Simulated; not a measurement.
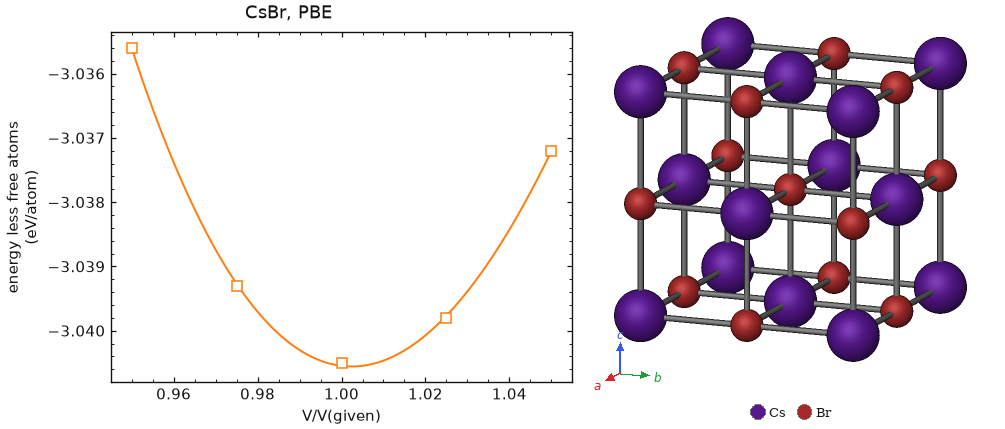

The figure shows the energy less free atoms against V/V(given) for CsBr, space group Fm-3m (No. 225) (cell built by us, not taken from a database). The conventional cell is drawn beside the plot.

The given structure:
```xyz
2
Lattice="0.0000 3.6922 3.6922 3.6922 0.0000 3.6922 3.6922 3.6922 0.0000" Properties=species:S:1:pos:R:3 pbc="T T T"
Cs    0.0000    0.0000    0.0000
Br    3.6922    3.6922    3.6922
```

Computed with an electronic-structure code: periodic Kohn-Sham DFT of a crystal at fixed atoms, scaled to the stated factor times the given cell; pressure positive in compression, energy less spherical unpolarised free atoms. Level: PBE.

method all-electron LAPW; relativity scalar; k mesh 10×10×10; occupations Fermi–Dirac; smearing width 0.03 eV; basis error target 1 (meV/atom); nucleus Gaussian.

V(given) is 50.33 Å³/atom.

From this curve and the settings, what does the calculation give for the pressure at the same points?

The pressure falls from 0.638 GPa at V/V(given) 0.950 to −0.424 GPa at 1.050, and changes sign near 1.003.

| V/V(given) | pressure (GPa) |
| --- | --- |
| 0.950 | 0.638 |
| 0.975 | 0.309 |
| 1.000 | 0.026 |
| 1.025 | −0.216 |
| 1.050 | −0.424 |

Keep in mind: no spin-orbit coupling on heavy atoms.

Time and hardware: 5 timed runs behind this (inputs of 2 atoms) took 9.5 to 15 s of wall time each (median 10 s), on one thread (processor not recorded). The program was a development build.
